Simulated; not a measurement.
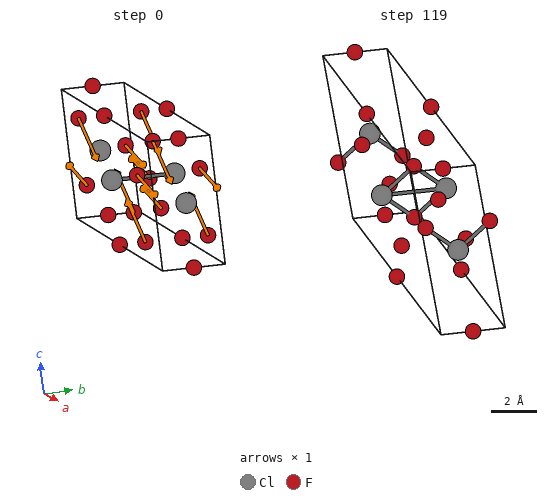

The structure of solid ClF$_{5}$ (built on the YMg5-12 type type) before (left) and after (right) a relaxation, at one scale. The orange arrows give the displacements (the part carried along by the change of the cell is left out), at their true length.

Style: ball-and-stick. Shown: the conventional cell (2 times the calculation's cell), slightly off an axis. Lengths and directions refer to the drawn axes.

These are results of DFT, PBEsol, plane waves, PAW, not measurements.

Input
```yaml
crystal:
  lattice:
    - [4.91917446, -1.51968019, 0.0]
    - [4.91917446, 1.51968019, 0.0]
    - [-1.78364587, 0.0, 5.53207875]
  atoms:
    - { symbol: Cl, position: [0.5, 0.5, 0.5] }
    - { symbol: F, position: [0.17599165, 0.17599165, 0.32896473] }
    - { symbol: F, position: [0.82746008, 0.82746008, 0.15386872] }
    - { symbol: F, position: [0.5, 0.5, 0.0] }
    - { symbol: F, position: [0.17253992, 0.17253992, 0.84613128] }
    - { symbol: F, position: [0.82400835, 0.82400835, 0.67103527] }
kpoints:
  mp_grid: { grid: [8, 8, 4] }
hamiltonian:
  xc: pbesol
scf:
  occupations: { method: fermi_dirac, width: 0.03 }
relax:
  f_tol: 0.01
  cell: {}
  max_steps: 120
output:
  write_density: true
  write_potential: true
  elf: true
  volumetric_format: npy
```

Launched with:
```bash
dft run input.yaml --threads 2 --pin off --max-ram 2211MiB --backend cpu --events-out ev --progress --plain --runs-dir out
```

What changed between the two?

Answer. The relaxation stopped without meeting its thresholds, so the last structure isn't shown to be converged. The largest moves relative to the cell, 2.69 Å, are those of F3 and F5. F5 goes along [1 0 −1]. Cl stays in place. Cell: a 9.838 → 10.513 Å (+6.9 %), b 3.039 → 3.118 Å (+2.6 %), c 5.813 → 7.518 Å (+29.3 %), β 107.9° → 133.3°. Volume +8.4 %. Among the contacts that change: Cl1–F2 2.711 → 1.951 Å, Cl1–Cl1 3.039 → 3.118 Å. New near contacts form: Cl1–F2 (2.71 → 1.95 Å), Cl1–F6 (2.71 → 1.95 Å). The space group stays C2/m (No. 12). The energy falls by 902 meV per atom in 89 accepted moves (119 points after the start). The largest force component goes from 0.72 to 0.032 eV/Å. The pressure goes from −10.74 to −0.01 GPa. The line search rejected the trial steps at points 13, 31, 37, 53, 64, 99, 106, 114 of the run, counted from 0. The SCF was repeated 22 times at an unchanged geometry on a basis and grid sized afresh for the cell, which shifted the energy by 36.0 meV per atom at most. Cost: 8.2 min on 2 threads of Arm Neoverse V2, on a shared host, peak memory 0.47 GiB.

Limits of the set-up: without a dispersion correction the spacing of layers or molecules that only dispersion holds together is unreliable.
